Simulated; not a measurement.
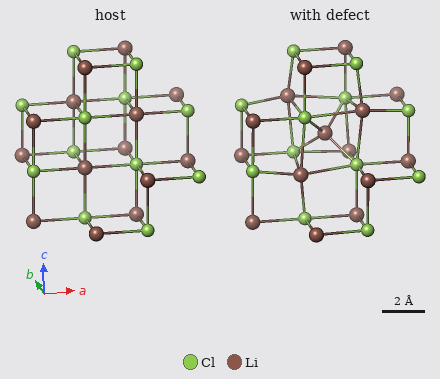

Left: perfect LiCl. Right: the same region with one point defect, after relaxing the atoms in a supercell of 64 sites. The picture is a ball-and-stick view of the atoms within 5.4 Å of one point, in a slice 5.0 Å thick across the line of sight, seen from a free direction.

Level of theory: DFT, PBEsol, PAW, plane waves. Settings: plane-wave cutoff 420 eV; k-point mesh 1 × 1 × 1; mesh shifted by (0.25, 0.25, 0.25); no spin polarisation. Fermi-Dirac smearing of 0.01 eV. A uniform background neutralises the charged cell. The axes drawn are those of the host's conventional cell.

Which defect is it?

Answer. An extra lithium atom is put between the host's atoms (an interstitial).

The charge state of the cell is +1.

How does the lattice respond?

Answer. The Li atom starts at a place that has, in the undisturbed host, about 2 Li at 1.79 to 1.80 Å, 2 Cl at 1.79 Å around it and ends with 4 Cl at 2.21 Å, 4 Li at 2.62 Å. Of the host's atoms, a lithium atom moves furthest from its site, by 0.44 Å. The Li atom itself moves about 1.23 Å from where it was put, the exact value depending on how a shift of the host is counted.

Limits of the set-up: the cell is charged, on a uniform background, and energies carry no finite-size correction.

Cost: the PBEsol relaxation behind this (65 atoms in its input) needed 9.7 s of wall time on one NVIDIA GB300 GPU, with 8 threads of Arm Neoverse V2. Launch command: `dft run in.yaml --threads 8 --pin off --max-ram 118750MiB --runs-dir r --events-out ev --progress --plain --backend cuda --devices 0,`. The machine was shared, so the time is rough. The program was a development build.
